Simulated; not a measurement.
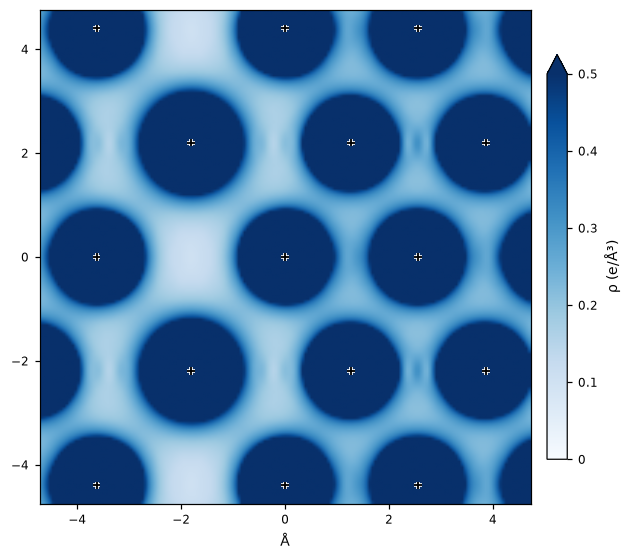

The valence electron density on a plane through atoms (crosses mark nuclei in the plane).

Level of theory: DFT PBE, scalar-relativistic, plane waves, PAW.

Candidates:
A. Ta$_{2}$O$_{5}$, a = 6.57 Å, b = 6.57 Å, c = 7.88 Å, α = 90.00°, β = 90.00°, γ = 120.00°. Space group R-3m; a structure generated by program, which may or may not match a known phase.
B. Cu$_{5}$Sn, a = 3.11 Å, b = 3.11 Å, c = 8.75 Å, α = 90.00°, β = 90.00°, γ = 90.00°. Space group P4/mmm; a structure generated by program, which may or may not match a known phase; computed without spin polarisation.
C. HfO$_{2}$, a = 2.79 Å, b = 2.79 Å, c = 6.21 Å, α = 90.00°, β = 90.00°, γ = 90.00°. Space group P4/mmm; a structure generated by program, which may or may not match a known phase.

Which system is this?

Candidate B: Cu$_{5}$Sn on the (11̄0) plane of the conventional cell, which holds Cu and Sn. Cu–Cu (2.54 Å): ρ is about 0.27 e/Å³ halfway. Cu–Sn (2.85 Å): ρ is about 0.23 e/Å³ halfway.

Timing: 3 timed runs behind this (PBE cell relaxation; inputs of 3 to 7 atoms) took 53 s to 8.4 min of wall time each, on one thread of Intel Xeon at 2.5 GHz (Skylake/Cascade Lake). The hosts were shared, and the program was a development build.
